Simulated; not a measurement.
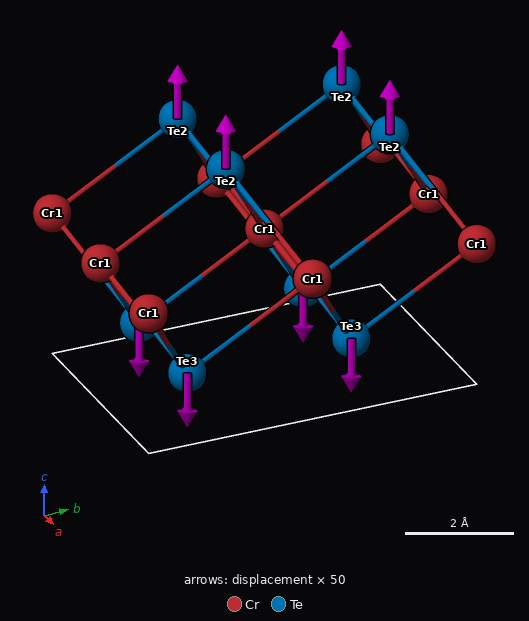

This is a relaxation of a slab of composition CrTe2. The starting structure is drawn; purple arrows show the displacements (the part carried along by the change of the cell is left out), 50 times their true length.

A ball-and-stick model of the 2 × 2 repeat of the cell, outlined in the plane, without the vacuum, seen slightly off an axis.

Level of theory: DFT, PBE, plane waves, PAW.

Input file:
```yaml
crystal:
  lattice:
    - [4.14856976, 0.0, 0.0]
    - [-2.07428488, 3.5927668015, 0.0]
    - [0.0, 0.0, 18.0]
  atoms:
    - { symbol: Cr, position: [0.0, 0.0, 0.5] }
    - { symbol: Te, position: [0.3333333333, 0.6666666667, 0.5936512031] }
    - { symbol: Te, position: [0.6666666667, 0.3333333333, 0.4063487969] }
  periodic: [true, true, false]
kpoints:
  mp_grid: { grid: [6, 6, 1] }
hamiltonian:
  xc: pbe
scf:
  occupations: { method: fermi_dirac, width: 0.02 }
relax:
  f_tol: 0.005
  cell: {}
```

Command:
```bash
dft run input.yaml --threads 4 --pin off --max-ram 7372MiB --backend cpu --events-out ev --progress --plain --runs-dir out
```

Q: What happened in the run?

A: Over 7 accepted moves (8 points after the start) the energy falls by 1.597 eV per cell of the calculation. Largest force component: 1.5 eV/Å at the start, 0.0019 eV/Å at the end. The SCF was repeated once at an unchanged geometry on a basis and grid sized afresh for the cell, which shifted the energy by 3.6 meV per cell of the calculation at most. The largest moves, 0.022 Å, are those of Te2 and Te3. Te3 goes along the normal (−c). Cr stays in place. In the plane the drawn cell goes a 8.297 → 6.982 Å (−15.8 %), b 8.297 → 6.982 Å (−15.8 %). Among the contacts that change: Te2–Te2 4.149 → 3.491 Å, Cr1–Te2 2.929 → 2.642 Å. Bond angles that change, for instance: Cr1–Te3–Cr1 90.2° → 82.7°, Te2–Cr1–Te3 89.8° → 97.3°, Te2–Cr1–Te2 90.2° → 82.7°. The program noted that it reset the height of the cell. Cost: 17 s on 4 threads of Arm Neoverse V1, on a shared host, peak memory 0.8 GiB.

Limits of the set-up: an element that often carries a moment was run without spin polarisation.
